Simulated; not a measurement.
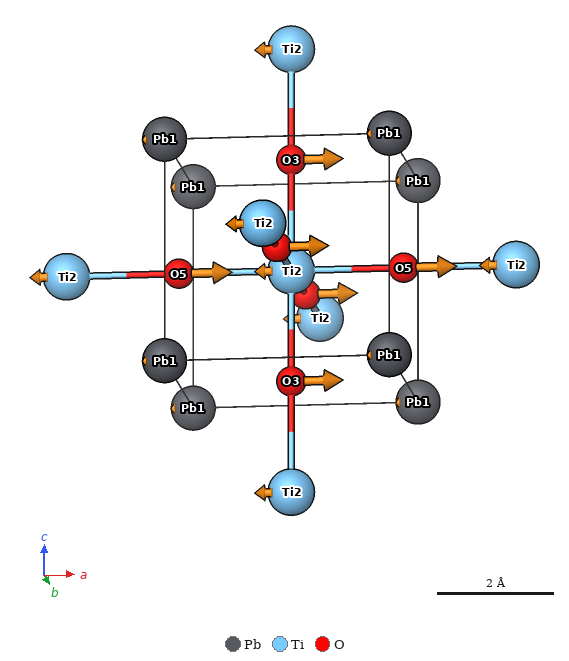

One vibrational mode of solid TiPbO$_{3}$ (a generated structure) at a fixed volume at the zone centre. The orange arrows give the relative displacements of the atoms. A ball-and-stick model of the cell of the calculation, seen from a free direction. Only the shorter bonds are drawn.

Level of theory: DFT r2SCAN, scalar-relativistic, plane waves, PAW. Set-up: plane-wave cutoff 500 eV; k-point mesh 8 × 8 × 8; occupations fixed; no spin polarisation.

Frequencies are those without the non-analytic (LO–TO) term.

Question: Give the symmetry, activity and frequency of this mode.

Answer: This is the T₁u mode (triply degenerate; one member of the set is drawn) at 21.3i meV, the lowest optical level, infrared-active by symmetry. The O sublattice moves against the Ti and Pb sublattices, along a; it stretches the shortest O–Ti bonds (1.97 Å); the kinetic energy is shared as O 79 %, Ti 16 %, Pb 5 %. The frequency is imaginary, so the structure is unstable against this distortion. Freezing in the drawn pattern lowers the space group from Pm-3m to P4mm (No. 99). Its infrared intensity is 250 (D/Å)²/amu for the set.

Run time: the r2SCAN phonon run behind this took 5 min of wall time on 2 threads of Arm Neoverse V2, with a peak memory of 2.8 GiB. Launch command: `dft run input.yaml --threads 2 --pin off --max-ram 7168MiB --backend cpu --events-out ev --progress --plain --runs-dir out`. The host was shared, and the program was a development build.
